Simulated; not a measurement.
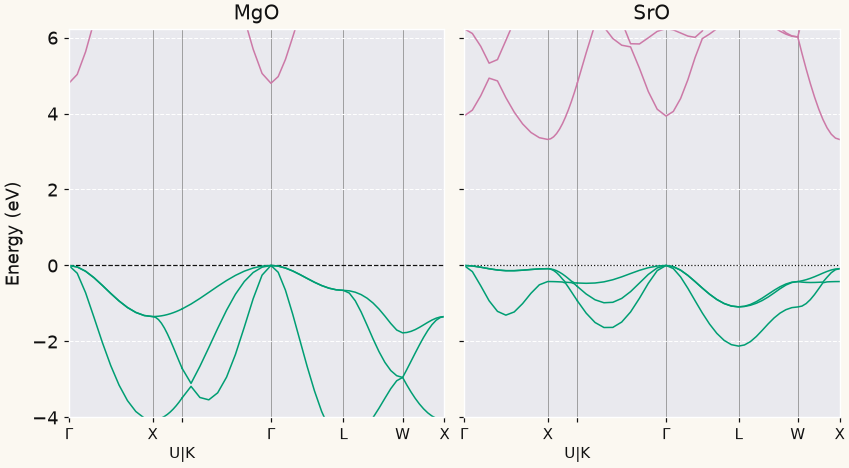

Band structures of two compounds with space group Fm-3m and 2 atoms in the cell that differ in one element, each in its own cell. Zero is the valence-band top, or the Fermi level for a metal. Method: DFT, PBE, plane waves, PAW, no spin polarisation.

**What does putting Sr in place of Mg do to the gap?**

Gaps along the path: MgO 4.80 eV (direct), at 9.3 Å³ per atom; SrO 3.32 eV (indirect), at 17.2 Å³ per atom. Going from Mg to the heavier Sr narrows the gap by 1.48 eV.

Cost: of two timed runs behind this (PBE band structure), the shorter took 0.32 s of wall time and the longer 1.4 s, on 2 to 4 threads of AMD EPYC 9R45 (Zen 5) or Arm Neoverse N1. Shared hosts; development build.
